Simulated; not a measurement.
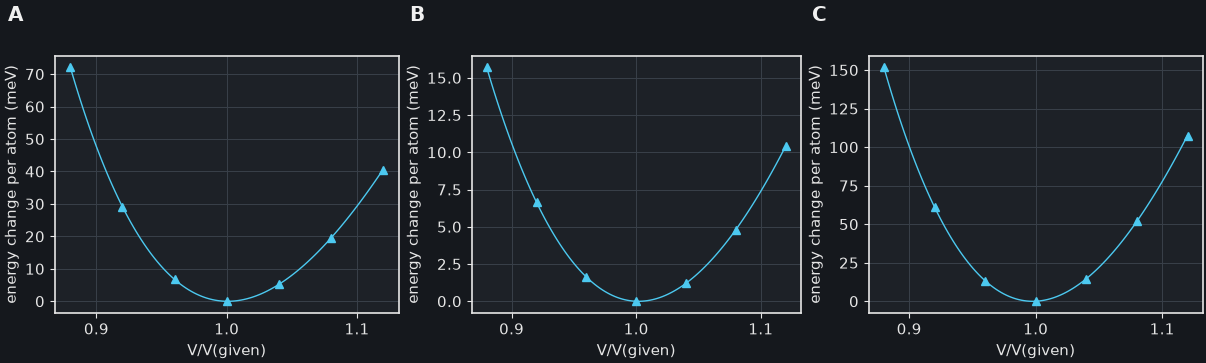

Each panel shows the energy change per atom against V/V(given) for one of these solids: Cd, Pm-3m (No. 221), 23.2 Å³/atom; Li, P6/mmm (No. 191), 19.0 Å³/atom; Mn, Pm-3m (No. 221), 11.1 Å³/atom.

Calculation: plane-wave DFT, scalar-relativistic PAW made under PBE with cores redone for the functional, no dispersion; the given relaxed cell is scaled uniformly, energy at zero smearing counts from the unscaled cell, pressure at the given Fermi-Dirac smearing is positive in compression. Level: LDA, no spin polarisation.

> Match the panels to the solids.

A is Cd (energy change per atom from 0.00 meV to 72.07 meV, V0 23.22 Å³/atom, B0 51 GPa); B is Li (energy change per atom from 0.00 meV to 15.70 meV, V0 19 Å³/atom, B0 14.9 GPa); C is Mn (energy change per atom from 0 meV to 152 meV, V0 11.06 Å³/atom, B0 254 GPa).

For Mn, limits of the calculation: held non-magnetic: a magnetic state may lie lower.

Timing: 21 timed runs behind this took 0.71 to 1.5 s of wall time each (median 0.96 s), on 2 threads of Arm Neoverse V2 or Intel Xeon Platinum 8375C (Ice Lake). The hosts were shared, and the program was a development build.
